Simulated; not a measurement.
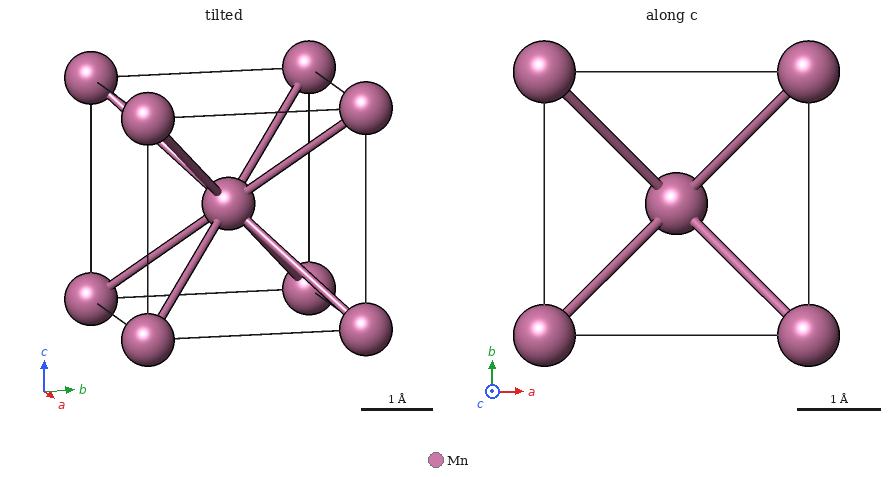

The crystal in a ball-and-stick representation, seen slightly off an axis and along the c axis. One unit cell is outlined, and atoms on its boundary appear in each equivalent place. Cell: a = 3.20 Å, b = 3.19 Å, c = 3.19 Å, α = 90.00°, β = 90.00°, γ = 90.00°.

The cell started as a structure type filled with this element by a generator (whether the element takes this form wasn't checked). Earlier steps of the study may have refined or changed the cell and positions. A calculation with the program used it as input.

> In words:

The element is manganese. Within 0.01 Å the space group is Im-3m (No. 229), body-centred cubic: body-centred cubic (W type). The cell holds two atoms. The neighbours of Mn are eight Mn in a cubic arrangement at about 2.8 Å. The bonds build a three-dimensional framework.

Theory: DFT r2SCAN, scalar-relativistic, plane waves, PAW. Numerical settings: a 500 eV plane-wave basis, k-points about 0.20 Å⁻¹ apart, Gaussian smearing of 0.05 eV, collinear spins.

> Which atoms carry magnetic moments in this run, and how do they order?

The state reached is antiferromagnetic. Sizes: Mn 4.0 μB; net moment 0.0 μB in the run's cell of 2 atoms.

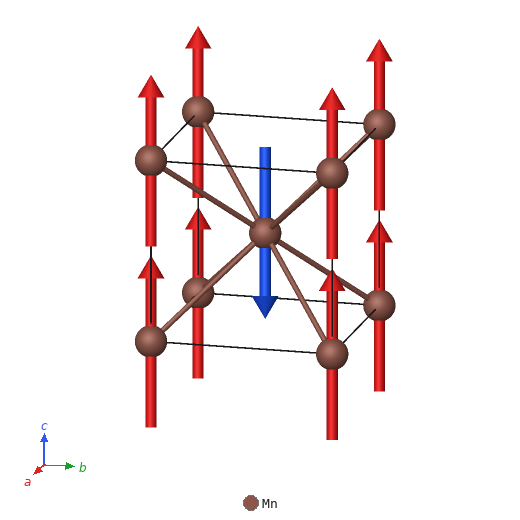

Site moments above 0.25 μB as arrows, small induced ones on non-metal atoms left out (red along the largest or up, blue against, purple across). The run's cell of 2 atoms is drawn in a reduced setting, so axes and origin can differ from the first picture.

> What is the electronic character?

No gap: in this calculation bands cross the Fermi level.

> Is this an equilibrium geometry for the method given?

No. All forces vanish to within 0.01 eV/Å. The pressure is -5.8 GPa, so the cell would contract.

Run time: the run behind this (2 atoms in its input, 2 SCF iterations) needed 67 s (wall time) on 2 threads (processor not recorded). The program was a development build.
